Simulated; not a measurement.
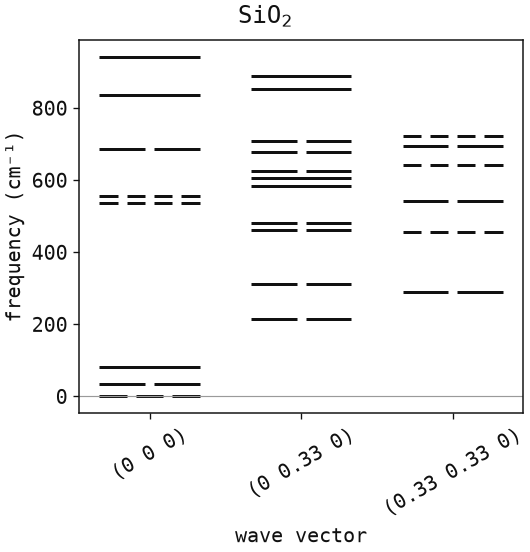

The picture above shows the phonon frequencies at several wave vectors (in fractions of the reciprocal vectors of the given cell) for SiO₂, space group P6_3mc (No. 186) (cell built by us, not taken from a database). Imaginary frequencies are drawn as negative.

Starting cell:
```xyz
6
Lattice="2.6870 0.0000 0.0000 -1.3435 2.3270 0.0000 0.0000 0.0000 9.1721" Properties=species:S:1:pos:R:3 pbc="T T T"
Si    1.3435    0.7757    0.9562
Si    0.0000    1.5513    5.5422
O     0.0000    1.5513    1.8717
O     0.0000    0.0000    0.0412
O     1.3435    0.7757    6.4577
O     0.0000    0.0000    4.6273
```

Computed with an electronic-structure code: harmonic phonon frequencies at the irreducible points of a q mesh with atoms at rest in the given cell, q in fractions of the reciprocal cell vectors, no long-range term at q = 0, imaginary frequencies are negative, the first points where there are many; plane waves with PAW datasets. Level: PBE with D3(BJ), no spin polarisation.

wave cutoff 420 eV; k mesh 12×12×4; occupations fixed; pressure 0 GPa; phonon method linear response; q mesh 3×3×1.

**Are there unstable modes?**

No frequency is imaginary, so the structure is stable to these displacements at the wave vectors computed.

**Where does the highest mode lie?**

The highest mode among the wave vectors computed lies at 943.0 cm⁻¹, at (0 0 0) (at the zone centre itself the field of polar modes is left out).

The computed values:

```
           at  frequency (cm⁻¹)
      (0 0 0)               0.0
      (0 0 0)               0.0
      (0 0 0)               0.0
      (0 0 0)              34.2
      (0 0 0)              34.2
      (0 0 0)              82.6
      (0 0 0)             537.0
      (0 0 0)             537.0
      (0 0 0)             538.6
      (0 0 0)             538.6
      (0 0 0)             555.8
      (0 0 0)             555.8
      (0 0 0)             556.9
      (0 0 0)             556.9
      (0 0 0)             686.0
      (0 0 0)             693.3
      (0 0 0)             835.8
      (0 0 0)             943.0
   (0 0.33 0)             214.0
   (0 0.33 0)             221.6
   (0 0.33 0)             312.9
   (0 0.33 0)             315.7
   (0 0.33 0)             461.7
   (0 0.33 0)             466.3
   (0 0.33 0)             480.9
   (0 0.33 0)             483.6
   (0 0.33 0)             583.2
   (0 0.33 0)             605.1
   (0 0.33 0)             625.0
   (0 0.33 0)             626.6
   (0 0.33 0)             678.2
   (0 0.33 0)             684.4
   (0 0.33 0)             707.7
   (0 0.33 0)             718.1
   (0 0.33 0)             851.8
   (0 0.33 0)             890.2
(0.33 0.33 0)             289.9
(0.33 0.33 0)             289.9
(0.33 0.33 0)             454.8
(0.33 0.33 0)             459.6
(0.33 0.33 0)             459.6
(0.33 0.33 0)             464.0
(0.33 0.33 0)             541.6
(0.33 0.33 0)             541.6
(0.33 0.33 0)             640.8
(0.33 0.33 0)             644.5
(0.33 0.33 0)             644.5
(0.33 0.33 0)             648.9
(0.33 0.33 0)             694.7
(0.33 0.33 0)             694.7
(0.33 0.33 0)             723.8
(0.33 0.33 0)             726.8
(0.33 0.33 0)             726.8
(0.33 0.33 0)             729.7
```

The PBE+D3(BJ) phonon run behind this took 6.1 min of wall time on one thread of AMD EPYC 9R45 (Zen 5), with a peak memory of 1.2 GiB. The command was `dft run input.yaml --threads 1 --pin off --max-ram 2560MiB --backend cpu --events-out ev --progress --plain --runs-dir out`. The host was shared with other jobs. The program was a development build.
